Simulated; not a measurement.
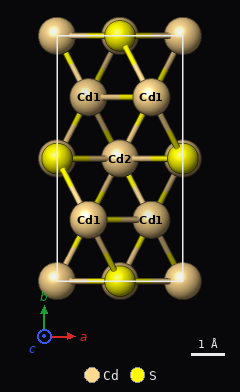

Starting structure of a crystal of CdS (a generated structure, set up in Fdd2). Style: ball-and-stick. Shown: the conventional cell (4 times the calculation's cell), along the c axis. Lengths and directions refer to the drawn axes.

These are results of DFT PBE, scalar-relativistic, plane waves, PAW, not measurements.

The input:
```yaml
crystal:
  lattice:
    - [0.0, 3.8174699321, 6.4731559936]
    - [1.9588242619, 0.0, 6.4731559936]
    - [1.9588242619, 3.8174699321, 0.0]
  atoms:
    - { symbol: Cd, position: [0.5676016634, 0.5676016634, 0.9323983366] }
    - { symbol: Cd, position: [0.3176016634, 0.3176016634, 0.6823983366] }
    - { symbol: S, position: [0.6823983366, 0.6823983366, 0.3176016634] }
    - { symbol: S, position: [0.9323983366, 0.9323983366, 0.5676016634] }
basis:
  ecutwfc: 420
kpoints:
  mp_grid: { grid: [8, 8, 8] }
hamiltonian:
  xc: pbe
scf:
  occupations: { method: gaussian, width: 0.02 }
output:
  forces: true
  stress: true
  eigenvalues: true
relax:
  adjacent_minimum: "off"
  f_tol: 0.01
  max_steps: 30
  cell: { stress_tol: 0.1, fix: [volume] }
```

Command:
```bash
dft run input.yaml --threads 1 --pin off --max-ram 2560MiB --backend cpu --events-out ev --progress --plain --runs-dir out
```

**What does the optimiser find from here?**

Over 1 accepted move (2 points after the start) the energy falls by 0.2 meV per atom. The largest force component goes from 0.017 to 0.0054 eV/Å. The pressure goes from −1.62 to −1.55 GPa. At 1 point the geometry stayed and the basis and grid were re-selected for the new cell (energy shift of less than 0.05 meV per atom at most each time). The atoms keep their places relative to the cell (all moves are under 0.005 Å). The drawn cell changes at constant volume: a 3.918 → 3.915 Å (−0.1 %), b 7.635 → 7.672 Å (+0.5 %), c 12.946 → 12.895 Å (−0.4 %). The space group stays Fdd2 (No. 43). The run took 88 s on 1 thread of Arm Neoverse V1, with other jobs on the host, peak memory 0.51 GiB.

History of the run:

| step | E − E(0), meV/atom | largest force component, eV/Å | pressure, GPa | note |
| --- | --- | --- | --- | --- |
| 0 | 0.00 | 0.0167 | -1.62 |  |
| 1 | -0.20 | 0.0054 | -1.55 |  |
| 2 | -0.20 | 0.0054 | -1.55 | same geometry, new basis |

Final geometry:

```xyz
4
Lattice="0.0000 3.8358 6.4473 1.9573 0.0000 6.4473 1.9573 3.8358 0.0000" Properties=species:S:1:pos:R:3 pbc="T T T"
Cd    2.9359    5.7537    7.3204
Cd    1.9573    3.8358    4.0967
S     1.9573    3.8358    8.7978
S     2.9359    5.7537   12.0214
```
